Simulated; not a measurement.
**Ta: single-point calculation (part 1 of 2)**

Ta (slab, 4 atoms in the cell), computed with DFT, PBE, PAW with the program's default frozen-core files, scalar-relativistic, no spin polarisation.

It belongs to a series of runs on one base structure; here: no images along the normal, PAW files.

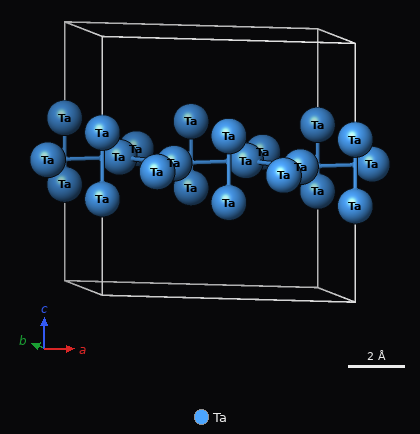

Fig. 1: The structure (ball-and-stick view of the 2 × 1 repeat of the cell, with the vacuum cut short, seen slightly off an axis; bonded neighbours outside the cell are drawn too).

## Key numbers

| quantity | value |
| --- | --- |
| outcome | converged |
| electrons treated | 52 |
| free energy | −39722.7724 eV |
| Fermi energy | −4.023 eV |
| largest force (length of the vector) | 0.008 eV/Å |
| hardware | 1 thread of Intel Xeon @ 2.90GHz (Ice Lake), 64 GiB of memory available, shared host |
| wall time | 16 s |
| peak memory | 0.67 GiB |

## Notes

The program warns: the structure was made exactly symmetric; the exchange-correlation potential is rough where the density is thin. Spin–orbit coupling is left out, which matters for Ta.

## Input file
```yaml
crystal:
  lattice:
    - [4.6945593018, 0.0, 0.0]
    - [-2.3472796509, 4.0656076149, 0.0]
    - [0.0, 0.0, 18.8748]
  atoms:
    - { symbol: Ta, position: [0.0, 0.0, 0.435797702] }
    - { symbol: Ta, position: [0.3333333333, 0.6666666667, 0.499896758] }
    - { symbol: Ta, position: [0.6666666667, 0.3333333333, 0.5000890144] }
    - { symbol: Ta, position: [0.0, 0.0, 0.5642165253] }
  periodic: [true, true, false]
kpoints:
  mp_grid: { grid: [9, 9, 1] }
scf:
  occupations: { method: fermi_dirac, width: 0.08 }
hamiltonian:
  xc: pbe
  pseudopotentials: { kind: paw }
output:
  forces: true
  stress: true
  eigenvalues: true
  write_density: true
  write_potential: true
  elf: true
  volumetric_format: npy
```

Command:
```bash
dft run input.yaml --threads 1 --pin off --max-ram 3584MiB --backend cpu --events-out ev --progress --plain --runs-dir out
```

## Output
```
Warning: crystal.periodic: the lattice vector that does not repeat stood 0.000° off the slab's normal, 18.875 Å along it as the deck builds it. The run solves the slab on a vector along the normal, 28.648 Å long, with every atom where it was (on the deck's vector they left 16.45 Å outside them, and the widest stretch free of ions among them is 1.21 Å). A fractional position that the run reports is one of the run's cell, which starts as this one, and not of the deck's: it goes into a deck with that cell's vectors. The slab on that cell runs as it stands in a deck that lists each atom with its symbol and moment, types crystal.periodic and leaves out crystal.checkpoint, crystal.saddle_side, crystal.structure_sha256, crystal.space_group, crystal.setting, crystal.reduce_to_primitive, crystal.supercell, crystal.defects and each atom's wyckoff. Where those keys changed the vectors of the plane, lay the indices of each lattice_plane and lattice_line anew on these rows. Along the normal they count this vector already. An outside_sphere can name other atoms there (type this run's as sites). In the order of the run's atom list the slab is: crystal.lattice: [[4.6945593018, 0.0, 0.0], [-2.3472796509, 4.0656076149, 0.0], [0.0, -0.0, 28.64775921204568]]; position: [0.0, 0.0, 0.2871287211270241]; position: [0.3333333333, 0.6666666667, 0.32936088501927313]; position: [0.6666666667, 0.3333333332999999, 0.3294875546506345]; position: [0.0, 0.0, 0.37173846627608476];
Warning: the atoms were moved onto the symmetric positions of the space group found under crystal.symmetry.tolerance 1.0e-5 (fractional; no operation is sought that the atoms, as they stand in a round, miss by more than twice it, and no atom is moved by as much as it), and the run uses the moved positions. Before a round's move an operation carried an atom to 2.69e-4 Å from where it should land, the largest such distance. Atom 0 (counting from 0) moved farthest, by 1.34e-4 Å; the longest move in fractions of the cell, of whichever atom, is 0.46 of the tolerance, in 1 round. To run the atoms as typed, lower crystal.symmetry.tolerance until the operations that they miss are no longer found, or set crystal.symmetry.detect: false (a key that needs symmetry detection or time reversal refuses this as the deck is read). The cell that the run holds for the slab and the positions used, fractions of it, in the order of the run's atom list, to be typed as slab_cell_height_set says: crystal.lattice: [[4.694559301781908, 0.0, 0.0], [-2.347279650890954, 4.065607614915669, 0.0], [0.0, 0.0, 28.64775921204568]]; position: [0.0, 0.0, 0.2871240341937238]; position: [0.3333333333333333, 0.6666666666666666, 0.32936557195257343]; position: [0.6666666666666666, 0.3333333333333333, 0.3294922415839348]; position: [0.0, 0.0, 0.37173377934278445]; The lattice was moved too: crystal.lattice keeps the space group found at crystal.symmetry.tolerance 1.0e-5 only nearly: the operation that it misses by the most changes a squared length by the fraction 1.34e-11. The run uses the lattice that is a stretch of the typed one, with no rotation, onto the one that keeps every operation to a double's rounding (on a very oblique basis the stretch itself rounds by more); the deck's lattice vector that moved farthest moved by 1.81e-11 Å. To run the lattice as typed, set crystal.symmetry.detect: false, as for the atoms. crystal.lattice made exact, in Å and degrees: [[4.694559301781908, 0.0, 0.0], [-2.347279650890954, 4.065607614915669, 0.0], [0.0, 0.0, 28.64775921204568]]. It is of the cell that the run set for the slab: pasted over the deck's crystal.lattice together with the atoms' positions on it (this notice's atoms.positions_frac where the atoms moved, else slab_cell_height_set's deck.positions_frac) it runs the same cell (given as lengths and angles, that cell in the form's own orientation, a rigid turn of the misfit's size from the one run here, for which a checkpoint.post_process_only pass over this run's state can be refused: where this run relaxes nothing, give such a pass this deck's own crystal.lattice, as typed; behind a relaxation, as crystal.lattice, the state's own cell, identity.cell in its checkpoint.json), and a matrix so pasted ends this notice, except on a very skew basis of the lattice, where the rounding of the pasted numbers themselves can read as a misfit: the cell is then moved again, and that move is told again. The lattice as run is in this notice's lattice.as_run_ang field (Run.prep()["deck_notices"] in Python, the deck_notice line of an events file, deck_notices of dft run --dry-run=json, or deck_notices in record.json in the deck's checkpoint.write directory).
crystal.periodic: the lattice vector that does not repeat stood 0.000° off the slab's normal, 18.875 Å along it as the deck builds it. The run solves the slab on a vector along the normal, 28.648 Å long, with every atom where it was (on the deck's vector they left 16.45 Å outside them, and the widest stretch free of ions among them is 1.21 Å). A fractional position that the run reports is one of the run's cell, which starts as this one, and not of the deck's: it goes into a deck with that cell's vectors. The slab on that cell runs as it stands in a deck that lists each atom with its symbol and moment, types crystal.periodic and leaves out crystal.checkpoint, crystal.saddle_side, crystal.structure_sha256, crystal.space_group, crystal.setting, crystal.reduce_to_primitive, crystal.supercell, crystal.defects and each atom's wyckoff. Where those keys changed the vectors of the plane, lay the indices of each lattice_plane and lattice_line anew on these rows. Along the normal they count this vector already. An outside_sphere can name other atoms there (type this run's as sites). In the order of the run's atom list the slab is: crystal.lattice: [[4.6945593018, 0.0, 0.0], [-2.3472796509, 4.0656076149, 0.0], [0.0, -0.0, 28.64775921204568]]; position: [0.0, 0.0, 0.2871287211270241]; position: [0.3333333333, 0.6666666667, 0.32936088501927313]; position: [0.6666666667, 0.3333333332999999, 0.3294875546506345]; position: [0.0, 0.0, 0.37173846627608476];
Engine: dft, x86_64-unknown-linux-gnu
Pseudopotentials: kind: paw
Pseudopotential: Ta, paw, valence charge 13, recommended cutoff 420 eV (normal), Ta.paw
Functional definition: PBE
  parameter kappa = 0.804
  parameter beta = 0.06672455060314922
  exchange = pbe_x(kappa = kappa, mu = beta*pi^2/3)
  correlation = pbe_c(beta = beta)
Crystal: 4 atoms, lattice volume = 546.778 Å³
Basis set: ecut = 420 eV, 10685 PW (Γ), exchange–correlation on 64×64×384 points (8 copies of the dense FFT grid, shifted against one another)
Bands: 32, of which v1, the nominal top of the filled ones, is band 26 counted from 1 (25 counted from 0)
Symmetry: 12 space group operations
Space group: P-3m1 (ITA 164), of the structure as read, at distance tolerance 8.2e-5 Å
k-points: 12 of 81
Non-local potential: Ta, projectors of the file, l = 0: 3, l = 1: 2, l = 2: 2, l = 3: 1
PAW form: soft (Blöchl's): semilocal exchange-correlation on the pseudo side does not see the compensation charge
PAW one-centre angular grid: Ta, 590 points (default); XC on 64 Gauss nodes
Initial density: superposition of atomic densities (neutral atoms: chi_scale 0, normalization atom), corrected by the library's trained network
Initial wavefunctions: pseudopotential atomic-orbital guess
Functional: x = pbe(κ = 0.804, μ = 0.2195149727645171), c = pbe(β = 0.06672455060314922)
SCF iter   1: F=—  HF=-39722.852480 eV  |F-HF|=—  |Δ(HF+E_count)|=         —  Δρ=6.31e-3  dr2=7.18e-1  ethr=1.77e-3  ⟨swp⟩=12.4  Hψ=2403  notcnv=0
preconditioner: auto → LDOS  [metal: Δε(μ)=0.012 eV  Ē_g=3.400 eV  σ=0.080 eV  W_gap=0.04  n_scr=70 (ndim 8)  ℏωp=7.1 eV  f_vac=0.765  D(μ)=4.19/eV (n_scr^D=10)  β→1.0]
SCF iter   2: F=—  HF=-39722.778548 eV  |F-HF|=—  |Δ(HF+E_count)|=   7.39e-2  Δρ=2.66e-3  dr2=9.17e-2  ethr=1.38e-3  ⟨swp⟩=4.2  Hψ=783  notcnv=0
SCF iter   3: F=—  HF=-39722.771804 eV  |F-HF|=—  |Δ(HF+E_count)|=   6.74e-3  Δρ=5.43e-4  dr2=5.47e-3  ethr=1.76e-4  ⟨swp⟩=3.8  Hψ=745  notcnv=0
SCF iter   4: F=—  HF=-39722.772069 eV  |F-HF|=—  |Δ(HF+E_count)|=   2.65e-4  Δρ=1.38e-4  dr2=1.41e-4  ethr=1.05e-5  ⟨swp⟩=3.7  Hψ=801  notcnv=0
SCF iter   5: F=—  HF=-39722.772110 eV  |F-HF|=—  |Δ(HF+E_count)|=   4.08e-5  Δρ=3.24e-5  dr2=7.79e-6  ethr=2.71e-7  ⟨swp⟩=4.0  Hψ=868  notcnv=0
SCF iter   6: F=—  HF=-39722.772362 eV  |F-HF|=—  |Δ(HF+E_count)|=   2.52e-4  Δρ=1.42e-5  dr2=2.14e-6  ethr=1.50e-8  ⟨swp⟩=3.8  Hψ=922  notcnv=0
SCF iter   7: F=—  HF=-39722.772362 eV  |F-HF|=—  |Δ(HF+E_count)|=   2.24e-7  Δρ=3.25e-6  dr2=1.11e-7  ethr=4.12e-9  ⟨swp⟩=3.1  Hψ=807  notcnv=0
SCF iter   8: F=-39722.772362 eV  HF=-39722.772362 eV  |F-HF|=1.63e-8  |Δ(HF+E_count)|=   6.95e-8  Δρ=1.03e-6  dr2=8.55e-9  ethr=1.92e-10  ⟨swp⟩=24.8  Hψ=4338  notcnv=0
SCF 1 converged in 8 iterations: F = -39722.772362 eV  dr2 = 8.55e-9
  greatest PAW one-centre occupation: 0.999 electrons in one spin orbital (limit 2), on the Ta atom at site 3 (counted from 0), in its partial waves of l = 0
```

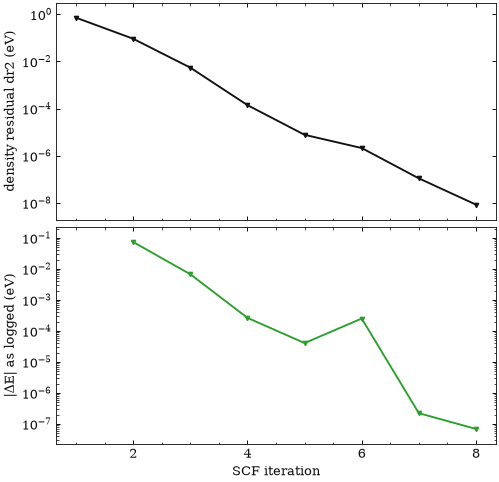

Fig. 2: Convergence of the self-consistent field: density residual dr2 and size of the energy change against the SCF iteration. The residual falls at every step.

```
WARN: The output density's exchange-correlation potential varies sharply where the density is thin. Do not read a vacuum level from v_tot or v_xc, or from such a field of the output density. On a cell that repeats whose density bears no net charge and no dipole along the vacuum's axis use v_es (v_loc + v_h of the components); under efield.dipole_correction with no amplitude use v_es + v_field, which holds any external_charges[].barrier, or the levels of the report's work_function block, which leave it out; under a non-zero efield.amplitude the vacuum is tilted and has no level; on a cell that repeats and bears such a dipole with no correction it is tilted too, and efield.dipole_correction with no amplitude gives each side of its ramp a level where efield: is served; in a cell that repeats whose density bears a net charge (total_charge, or a fill off its count) it is curved and has none; of a slab under crystal.periodic whose density bears no net charge use v_es, which has a level on each side, short of where the two are joined; of another it falls or rises all the way out and has none; of a slab beside external_charges read slab_vacuum_level instead, which it has where they leave it neutral. The grid or the basis barely resolves most such structure, and the values can differ between equally converged runs; as a rule a tighter scf.convergence.dr2_threshold does not remove it. Where the density itself ripples (under the LDA too) a higher basis.ecutwfc lessens it. The files hold the spikes' plane waves up to the density's cutoff. Files: v_tot_of_output_density and the like, and their columns of v_z.tsv (output.write_potential); v_xc_of_output_density and the like, and their columns of v_comp_z.tsv (output.write_potential_components). Measured: with its Gaussian average of σ = 0.25 Å subtracted twice, the exchange-correlation potential is over 0.1 eV at 3 of the grid points where the equally averaged density (valence and model cores) is under 1e-3 e/Å³, and 0.138 eV at the most among them, at an averaged density of 7.0e-10 e/Å³. See output.write_potential in the manual, Limitations
SCF converged after 8 iterations
Free energy (F): -39722.772362 eV
Harris-Foulkes:  -39722.772362 eV  (|F-HF|=1.63e-8)
Internal energy: -39722.674742 eV  (E = F + TS)
E sigma→0 (E₀):  -39722.723552 eV
Entropy (-TS):   -0.097619 eV (-24.405 meV/atom)
Fermi energy:    -4.022645 eV
--- Per-component energies (eV) ---
  E_band       = -1612.777733
  E_kinetic    = 1454.738517
  E_local      = -80136.834265  (includes V_loc(G=0)·N_el)
  E_nonlocal   = 61.841578
  E_hartree    = 39132.173847
  E_xc         = -866.727659
  E_vxc        = -806.574842  (∫ρ·V_xc dr)
  E_paw        = -33585.925559  (= ΣΔE_a)
  E_vpaw       = -450.295897  (= ΣTr[D̂ρ^β])
  E_aug_tail   = 0.000600  (compensation charges beyond the density's cutoff)
  E_ewald      = 34218.058200
  E_smearing   = -0.097619  (= −TS)
  E_closure    = 0.000000  (closes the sum)
  Σ components = -39722.772362   (vs F -39722.772362, Δ=0.00e0)
```
